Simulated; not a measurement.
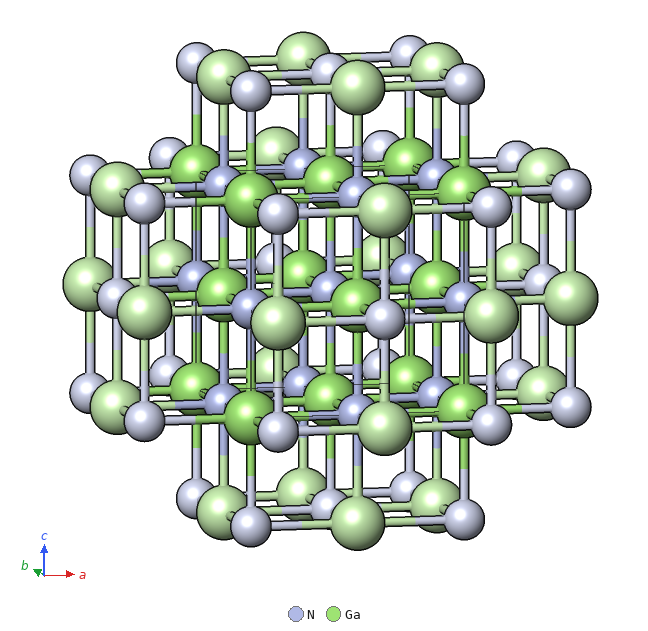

Drawn in the ball-and-stick manner and seen slightly off an axis. One drawn cell (a repeat of the simulation cell) is framed, with atoms on its boundary repeated. Atoms outside the box are added where they are bonded to one inside, in fainter colours.

GaN, a = 4.217 Å, b = 4.217 Å, c = 4.217 Å, α = 90.00°, β = 90.00°, γ = 90.29°. Strictly the space group is Immm (No. 71, within 0.01 Å). It is a distorted form of a face-centred cubic structure, space group Fm-3m (No. 225) within 0.25 Å: rock salt (NaCl type). The structure was taken from a structure type filled with these elements by a generator (whether the compound takes this form wasn't checked). The cell was then strained or its atoms displaced on purpose. A calculation with the program used it as input.

This one geometry was computed with an electronic-structure code (DFT, plane waves, PAW) at three levels of theory: r2SCAN, HSE06 and PBE. It was relaxed with r2SCAN and then strained.

**Which level gives the highest pressure at this volume, and what does that say about its equilibrium volume?**

Highest: PBE (8.2 GPa), which points to the largest equilibrium volume. Lowest, with the smallest volume: HSE06 (-1.4 GPa). Levels within 0.5 GPa of each other can't be told apart.

**How does the band gap change with the level of theory?**

PBE: a gap of 0.65 eV, indirect; r2SCAN: a gap of 1.18 eV, indirect; HSE06: a gap of 1.92 eV, indirect.

**Collect the results in a table.**

| level | cutoff (eV) | k-mesh of the run's cell | gap (eV) | pressure (GPa) |
| --- | --- | --- | --- | --- |
| r2SCAN | 500 | 10×10×10 | 1.18 | 0.0 |
| HSE06 | 420 | 8×8×8 | 1.92 | -1.4 |
| PBE | 420 | 10×10×10 | 0.65 | 8.2 |

Gaps are taken on the k-mesh, the band path or extra points of each run.

Wall times with 2 atoms in the input: PBE single point, 0.93 s; r2SCAN single point, 1.9 s; HSE06 single point, 26 s. They ran on 4 threads (processor not recorded). Launch command: `dft run input.yaml --threads 4 --pin off --max-ram 3686MiB --backend cpu --events-out ev --progress --plain --runs-dir out`. This isn't a like-for-like benchmark. The program was a development build.
